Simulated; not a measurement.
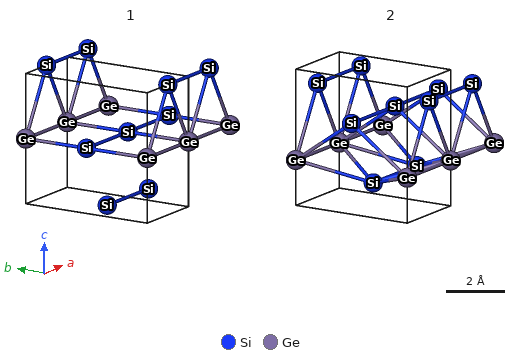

Two geometries of crystalline Si₃Ge (a generated structure, set up in Pmm2), drawn at one scale. One is the start of a relaxation, the other its converged end. The picture is a ball-and-stick view of the cell of the calculation, repeated 2 × 1 × 1 with one cell outlined, seen from a free direction.

Method: DFT PBE, scalar-relativistic, plane waves, PAW. Settings: plane-wave cutoff 420 eV; k-point mesh 16 × 10 × 10; occupations gaussian; smearing width 0.1 eV; no spin polarisation; cell and atoms relaxed; force threshold 0.01 eV/Å; at most 80 steps.

Q: Which geometry has the lower energy?

A: Structure 1 is the relaxed one. The largest moves relative to the cell, 0.79 Å, are those of Si and Ge atoms. By element the largest moves are Si 0.79 Å, Ge 0.79 Å. The drawn cell changes as follows: a 2.848 → 2.709 Å (−4.9 %), b 4.619 → 5.034 Å (+9.0 %), c 4.932 → 4.720 Å (−4.3 %); the volume changes by −0.8 %. Near-neighbour distances that change, for instance: Si–Si 2.835 → 3.706 Å, Ge–Si 2.835 → 3.706 Å, Ge–Si 2.835 → 2.517 Å, Si–Si 2.835 → 2.517 Å. Among the angles between lasting bonds that change: Ge–Si–Ge 109.1° → 180.0°. The space group (tolerance 0.01 Å) goes from Pmm2 (No. 25) to Pmmm (No. 47). After 17 accepted moves (20 points after the start) the energy has fallen by 199 meV per atom. Largest force component: 0.26 eV/Å at the start, under 0.0001 eV/Å at the end. Pressure: −1.80 GPa at the start and 0.00 GPa at the end. The line search rejected the trial step at point 16 of the run, counted from 0. The SCF was repeated twice at an unchanged geometry on a basis and grid sized afresh for the cell, which shifted the energy by 0.3 meV per atom at most.

The PBE cell relaxation behind this (4 atoms in its input) needed 16 min on one thread of Intel Xeon Platinum 8259CL (Skylake/Cascade Lake), with a peak memory of 0.85 GiB. Launch command: `dft run input.yaml --threads 1 --pin off --max-ram 2560MiB --backend cpu --events-out ev --progress --plain --runs-dir out`. The host was shared, so the time is rough. The program was a development build.
